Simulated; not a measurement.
```
Al P
1.0
     0.00000   -2.73926    2.73926
    -2.73926    2.73926    0.00000
    -5.57658   -5.57658   -5.57658
Al P
3 3
Cartesian
  -5.5722 -5.5722 -5.5722
  -5.5396 -2.8003 -2.8003
  -2.7676 -2.7676 -0.0283
  -4.1868 -4.1868 -4.1868
  -4.1541 -1.4148 -1.4149
  -1.3821 -1.3822 1.3571
```

Space group R3m; started from the zincblende prototype, which need not be the ambient phase; changed on purpose from its base cell (shear 111 strain +1.8%).

The calculation used DFT, HSE06, plane waves, PAW.

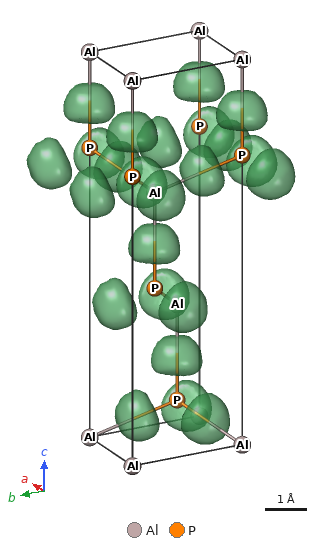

AlP. Isosurface of the electron localisation function at 0.85 (green), seen at an oblique angle. Core shells and regions of very low density are left out. Sticks mark near contacts.

In a PAW calculation such maps are meaningful between the atoms, not at the nuclei.

Identify the bonds, lone pairs and shells in this picture.

Answer. At this value the surface marks out twelve regions between bonded Al–P atoms (shared pairs), counted in one cell of 6 atoms. Any copies at cell faces, edges or corners count once. Along the contacts the grid gives the following. Al–P (2.38 Å): the ELF peaks at about 0.95 between the atoms (a covalent bond).

Metal or insulator at this level of theory?

Answer. It is gapped, with a Kohn–Sham gap of 2.3 eV at the computed k-points, an upper bound to the gap of this method.

The HSE06 single point behind this (2 atoms in its input) took 21 s of wall time on 4 threads of Arm Neoverse V2. Command: `dft run input.yaml --threads 4 --pin off --max-ram 3686MiB --backend cpu --events-out ev --progress --plain --runs-dir out`. The host was shared with other jobs. The program was a development build.
